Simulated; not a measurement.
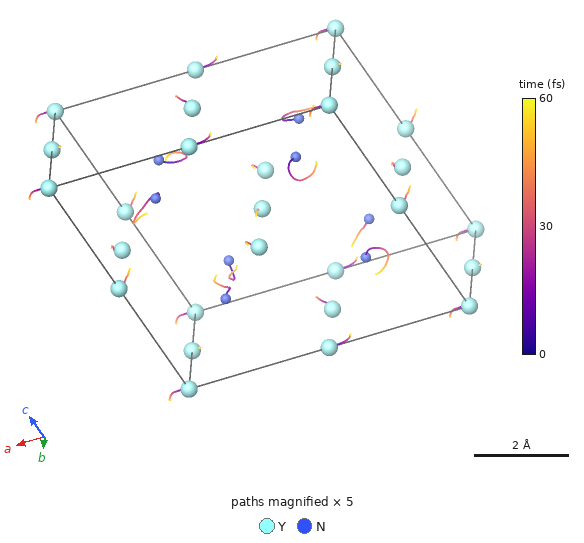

First-principles dynamics of a 16-atom cell of YN (built on the rocksalt type), 60 fs long. Lines trace each atom's path, coloured by time; spheres stand at the starting positions. The excursions are magnified 5 times. Seen from a free direction in the reduced simulation cell.

Level of theory: DFT, r2SCAN, plane waves, PAW. Run with plane-wave cutoff 500 eV; k-point mesh 2 × 2 × 2; Fermi-Dirac smearing 0.02 eV; Langevin thermostat (NVT); set temperature 200 K; time step 1.5 fs.

The input:
```yaml
crystal:
  lattice:
    - [0.0, 4.8960962849, 4.8960962849]
    - [4.8960962849, 0.0, 4.8960962849]
    - [4.8960962849, 4.8960962849, 0.0]
  atoms:
    - { symbol: "Y", position: [0.0, 0.0, 0.0] }
    - { symbol: "N", position: [0.25, 0.25, 0.25] }
    - { symbol: "Y", position: [0.0, 0.0, 0.5] }
    - { symbol: "N", position: [0.25, 0.25, 0.75] }
    - { symbol: "Y", position: [0.0, 0.5, 0.0] }
    - { symbol: "N", position: [0.25, 0.75, 0.25] }
    - { symbol: "Y", position: [0.0, 0.5, 0.5] }
    - { symbol: "N", position: [0.25, 0.75, 0.75] }
    - { symbol: "Y", position: [0.5, 0.0, 0.0] }
    - { symbol: "N", position: [0.75, 0.25, 0.25] }
    - { symbol: "Y", position: [0.5, 0.0, 0.5] }
    - { symbol: "N", position: [0.75, 0.25, 0.75] }
    - { symbol: "Y", position: [0.5, 0.5, 0.0] }
    - { symbol: "N", position: [0.75, 0.75, 0.25] }
    - { symbol: "Y", position: [0.5, 0.5, 0.5] }
    - { symbol: "N", position: [0.75, 0.75, 0.75] }
kpoints:
  mp_grid: { grid: [2, 2, 2] }
hamiltonian:
  xc: r2scan
scf:
  occupations: { method: fermi_dirac, width: 0.02 }
md:
  ensemble: nvt_langevin
  temperature: 200
  timestep: 1.5
  n_steps: 40
  initial_velocities: maxwell_boltzmann
  seed: 687
```

Launched with:
```bash
dft run input.yaml --threads 4 --pin off --max-ram 3686MiB --backend cpu --events-out ev --progress --plain --runs-dir out
```

> How do the atoms move?

In the second half of the run the atoms are, in the root-mean-square, this far from where they began (common drift taken out): N 0.10 Å, Y 0.08 Å. The run lasts only 60 fs, too short to tell vibration from diffusion. Over the second half the temperature averages 129 K (spread ±11 K). That is still far from the set 200 K: the thermostat hasn't settled it within this run. The potential energy still changes at the end, so equilibrium isn't shown. The potential energy in the second half lies on average 15.6 meV per atom above the first frame.

The r2SCAN dynamics run behind this (16 atoms in its input) needed 7.5 min (wall time) on 4 threads of Arm Neoverse N1, with a peak memory of 1.6 GiB. The host was shared with other jobs. The program was a development build.
